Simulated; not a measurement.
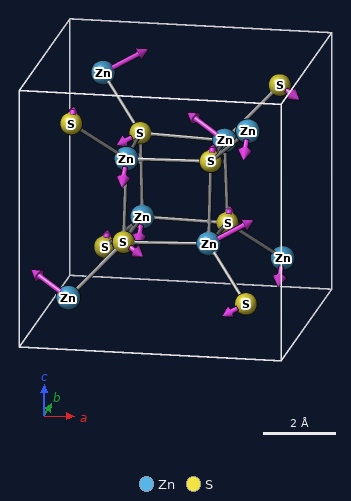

The lowest optical mode of solid ZnS (a generated structure), space group I-43m (No. 217), at the zone centre. The pink arrows give the relative displacements of the atoms. The picture is a ball-and-stick view of the conventional cell (2 times the calculation's cell), seen slightly off an axis. Lengths and directions refer to the drawn axes.

Theory: DFT PBE, scalar-relativistic, plane waves, PAW.

The input:
```yaml
crystal:
  lattice:
    - [-3.7152225855, 3.7152225855, 3.7152225855]
    - [3.7152225855, -3.7152225855, 3.7152225855]
    - [3.7152225855, 3.7152225855, -3.7152225855]
  atoms:
    - { symbol: Zn, position: [0.3142343687, 0.3142343687, 0.3142343687] }
    - { symbol: Zn, position: [0.0, 0.0, 0.6857656313] }
    - { symbol: Zn, position: [0.0, 0.6857656313, 0.0] }
    - { symbol: Zn, position: [0.6857656313, 0.0, 0.0] }
    - { symbol: S, position: [0.6670882828, 0.6670882828, 0.6670882828] }
    - { symbol: S, position: [0.0, 0.0, 0.3329117172] }
    - { symbol: S, position: [0.0, 0.3329117172, 0.0] }
    - { symbol: S, position: [0.3329117172, 0.0, 0.0] }
basis:
  ecutwfc: 420
kpoints:
  mp_grid: { grid: [6, 6, 6] }
hamiltonian:
  xc: pbe
scf:
  occupations: { method: fixed }
output:
  eigenvalues: true
phonons:
  method: dfpt
  dielectric: true
  rigid_motions: translations
  eigenvectors: true
```

Launched with:
```bash
dft run input.yaml --threads 1 --pin off --max-ram 2560MiB --backend cpu --events-out ev --progress --plain --runs-dir out
```

Frequencies are those without the non-analytic (LO–TO) term.

Question: Is this crystal at a minimum with respect to the drawn distortion?

Answer: Yes: this softest mode has a real frequency, and so have all others here. That speaks for this wave vector alone: the rest of the zone isn't judged here. This is the T₁ mode (triply degenerate; one member of the set is drawn) at 2.12 THz, the lowest optical level, silent by symmetry (neither infrared- nor Raman-active). Atoms of one kind move against one another, with no net shift of any sublattice; it mainly bends the S–Zn bonds; the kinetic energy is shared as Zn 91 %, S 9 %.

The PBE phonon run behind this took 11 min of wall time on one thread of Arm Neoverse V2, with a peak memory of 2.3 GiB. The host was shared, so the time is rough. The program was a development build.
